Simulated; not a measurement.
**TaO2: density, localisation and related maps**

Input

```
crystal:
  lattice:
    - [2.8878374627, 0.0, 0.0]
    - [-1.4439187314, 2.5009406047, 0.0]
    - [0.0, 0.0, 4.6205399404]
  atoms:
    - { symbol: Ta, position: [0.0, 0.0, 0.0] }
    - { symbol: O, position: [0.3333333333, 0.6666666667, 0.25] }
    - { symbol: O, position: [0.6666666667, 0.3333333333, 0.75] }
kpoints:
  mp_grid: { grid: [16, 16, 9] }
scf:
  occupations: { method: fermi_dirac, width: 0.05 }
hamiltonian:
  xc: pbe
  pseudopotentials: { kind: paw }
output:
  forces: true
  stress: true
  write_density: true
  write_potential: true
  elf: true
  volumetric_format: npy
relax:
  f_tol: 0.005
  max_steps: 80
  cell: {}
```

Launched as:

```sh
dft run input.yaml --threads 1 --pin off --max-ram 3072MiB --backend cpu --events-out ev --progress --plain --runs-dir out
```

Below, planes, directions and counts refer to the conventional cell (a = 3.04 Å, b = 3.04 Å, c = 5.67 Å, α = 90.00°, β = 90.00°, γ = 120.00°).

The fields are those of the relaxed geometry.

Space group P-3m1; a generated structure, not necessarily the stable one; computed without spin polarisation.

Computed with an electronic-structure code, DFT, PBE, PAW with the program's default frozen-core files, scalar-relativistic.

In a PAW calculation such maps are meaningful between the atoms, not at the nuclei.

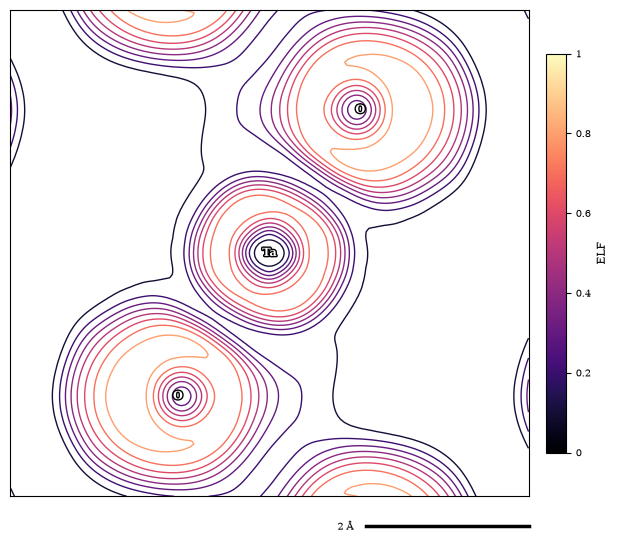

Figure 1. ELF on the (110) plane of the conventional cell.

What does the map show?

The section cuts through Ta and O sites. Ta–O (2.08 Å): the ELF peaks at about 0.80 in the valence shell of O, 0.6 Å from its nucleus, and drops to about 0.20 between the two atoms: no shared electron pair shows on this line. The features right at Ta lie inside the PAW spheres, where the map follows smoothed inner orbitals and isn't to be read closely.

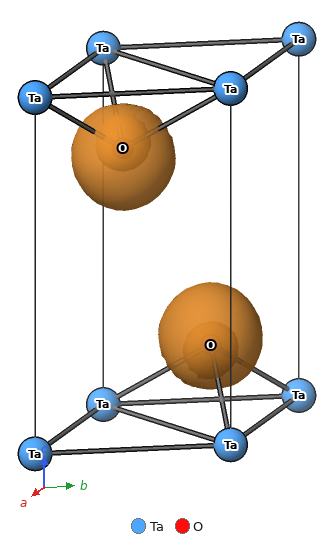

Figure 2. Isosurface of the ELF at 0.75 (orange), seen slightly off an axis. Core shells and regions of very low density are left out. Sticks mark near contacts.

Identify the bonds, lone pairs and shells in this picture.

The ELF exceeds this value in two regions wrapped around O (the valence shell of each), counted in one cell of 3 atoms. Regions shared between cells count once. Along the contacts the grid gives the following. Ta–Ta (3.04 Å): the ELF is about 0.15 at the midpoint (no shared electron pair shows on this line).

Does the calculation make it a metal, or give it a gap?

It has no gap at the Fermi level in this calculation; for some compounds with open d or f shells that is a failure of the functional, or of the magnetic order tried, and not a property.

Cost: the run behind this (3 atoms in its input) took 2.6 min of wall time on one thread of Intel Xeon Platinum 8488C (Sapphire Rapids). The host was shared, so the time is rough. The program was a development build.
